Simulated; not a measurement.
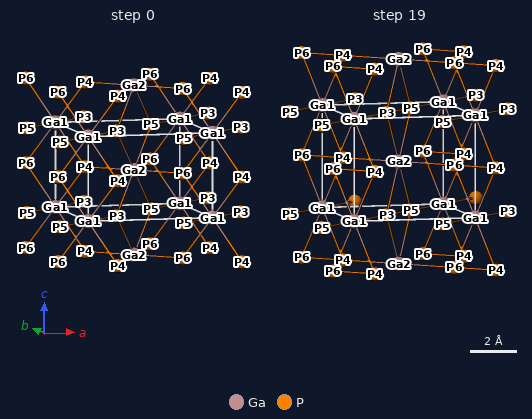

The structure of crystalline GaP2 (built on the rutile_136 type) before (left) and after (right) a relaxation, at one scale.

A ball-and-stick model of the cell of the calculation, seen slightly off an axis.

Case: rutile type (P4_2/mnm, No. 136).

Theory: DFT PBE, scalar-relativistic, plane waves, PAW.

Input file:
```yaml
crystal:
  lattice:
    - [5.6865955144, 0.0, 0.0]
    - [0.0, 5.6865955144, 0.0]
    - [0.0, 0.0, 3.771715479]
  atoms:
    - { symbol: Ga, position: [0.0, 0.0, 0.0] }
    - { symbol: Ga, position: [0.5, 0.5, 0.5] }
    - { symbol: P, position: [0.3108008172, 0.3108008172, 0.0] }
    - { symbol: P, position: [0.1891991828, 0.8108008172, 0.5] }
    - { symbol: P, position: [0.6891991828, 0.6891991828, 0.0] }
    - { symbol: P, position: [0.8108008172, 0.1891991828, 0.5] }
basis:
  ecutwfc: 420
kpoints:
  mp_grid: { grid: [8, 8, 10] }
hamiltonian:
  xc: pbe
scf:
  occupations: { method: gaussian, width: 0.1 }
output:
  forces: true
  stress: true
  eigenvalues: true
relax:
  adjacent_minimum: "off"
  f_tol: 0.01
  max_steps: 80
  cell: { stress_tol: 0.05 }
```

Launched with:
```bash
dft run input.yaml --threads 1 --pin off --max-ram 2560MiB --backend cpu --events-out ev --progress --plain --runs-dir out
```

What changed between the two?

Answer. Over 16 accepted moves (19 points after the start) the energy falls by 81.0 meV per atom. The largest force component goes from 0.054 to 0.0022 eV/Å. Pressure: 0.14 GPa at the start and 0.00 GPa at the end. The line search rejected the trial step at point 10 of the run, counted from 0. The SCF was repeated twice at an unchanged geometry on a basis and grid sized afresh for the cell, which shifted the energy by 7.9 meV per atom at most. The largest moves relative to the cell, 0.42 Å, are those of P3, P4, P5 and P6. P4 goes along [−1 1 0]. Ga stays in place. Cell: a = b 5.687 → 5.534 Å (−2.7 %), c 3.772 → 4.556 Å (+20.8 %). Volume +14.4 %. Among the contacts that change: P3–P5 3.043 → 2.121 Å, Ga1–P3 2.499 → 2.853 Å, Ga1–P4 2.423 → 2.513 Å. New near contacts form: P3–P5 (3.04 → 2.12 Å), P4–P6 (3.04 → 2.12 Å). Among the angles between lasting bonds that change: P4–Ga1–P4 102.2° → 130.1°, Ga2–P3–Ga2 102.2° → 130.1°, Ga1–P3–Ga2 128.9° → 115.0°. The space group stays P4_2/mnm (No. 136). The run took 7.9 min on 1 thread of Arm Neoverse V1, on a shared host, peak memory 0.56 GiB.
